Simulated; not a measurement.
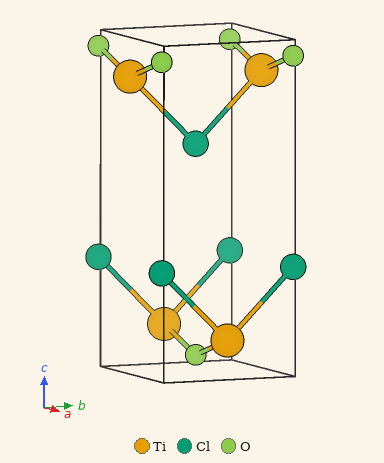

View slightly off an axis, drawn as a ball-and-stick model. The wireframe shows the simulation cell.

```xyz
6
Lattice="3.8370 0.0007 0.0018 -0.0001 3.5147 -0.0021 0.0020 -0.0057 8.2994" Properties=species:S:1:pos:R:3 pbc="T T T"
Ti    3.7552    1.7375    0.9597
Ti    1.8394    3.4875    7.3378
Cl    3.7541    3.4958    2.6925
Cl    1.8390    1.7292    5.6050
O     3.7574    3.4882    7.8957
O     1.8367    1.7367    0.4019
```

Method used: DFT, PAW plane waves, r2SCAN+U. It ran with 500 eV cutoff, k-points on a 5×5×2 grid, Gaussian smearing of 0.037 eV, U_eff = 6.30 eV on Ti d, collinear spins.

> Which magnetic order comes out?

In the lowest state found: ferromagnetic (within this cell). Site moments: 2 Ti +0.7 μB. The net spin moment of the whole cell is 2.0 μB, including what lies between the atoms and on sites without an arrow.

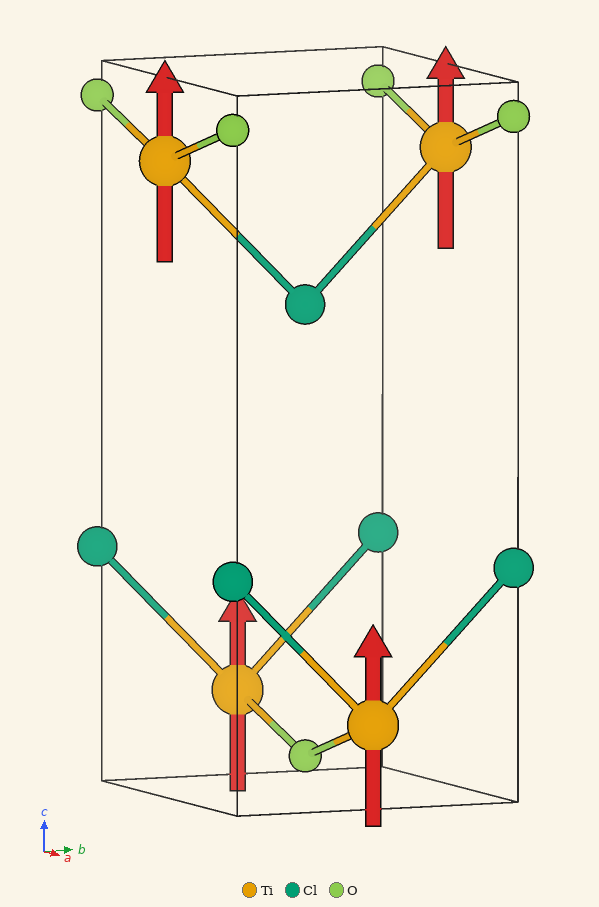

Arrows are the site magnetic moments above 0.25 μB (those induced on non-metal atoms are left out); longer means larger, and red and blue are up and down (without spin-orbit coupling the axis itself is arbitrary).

The cell started as a known structure type with the cell strained and the atoms shaken on purpose. Cell shown after relaxation with the program, DFT, PAW plane waves, r2SCAN+U.

Cost: the run behind this (6 atoms in its input) took 8.9 min of wall time on 2 threads of Arm Neoverse V1, with a peak memory of 0.75 GiB. The command was `dft run input.yaml --threads 2 --pin off --max-ram 4096MiB --backend cpu --events-out ev --progress --plain --runs-dir out`. The host was shared, and the program was a development build.
